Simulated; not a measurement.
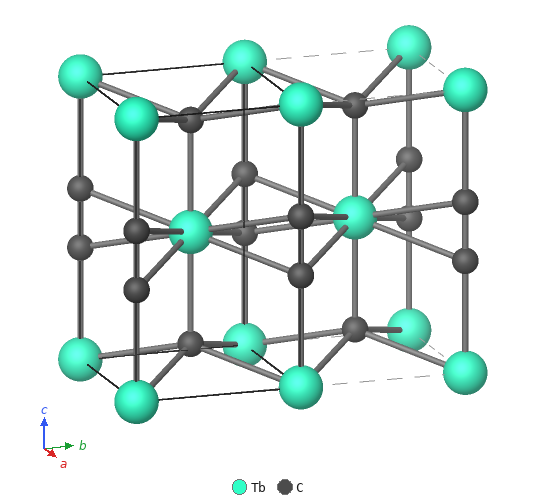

A ball-and-stick rendering, viewed slightly off an axis. The structure is repeated 1×2×1 times; solid lines mark one conventional unit cell. Cell: a = 3.679 Å, b = 3.679 Å, c = 6.201 Å, α = 90.00°, β = 90.00°, γ = 90.00°.

Explain the picture.

Formula: TbC$_{2}$. The lattice is body-centred tetragonal and the space group I4/mmm (No. 139). The cell has 6 atoms, namely 2 Tb, 4 C. Tb is coordinated by ten C at about 2.5 to 2.7 Å. Around each C lie five Tb and one C (about 2.5 to 2.7 Å to Tb, 1.3 Å to C). The bonds build a three-dimensional framework.

Source of the structure: a structure type known for this compound. Earlier steps of the study, as a rule a relaxation of our own, may have changed the cell and positions, so they can lie some per cent off the listed ones. A calculation with the program used it as input.

Time and hardware: the r2SCAN single point behind this (6 atoms in its input) took 44 s on 8 threads of Arm Neoverse N1, with a peak memory of 1.3 GiB. The host was shared, so the time is rough. The program was a development build.
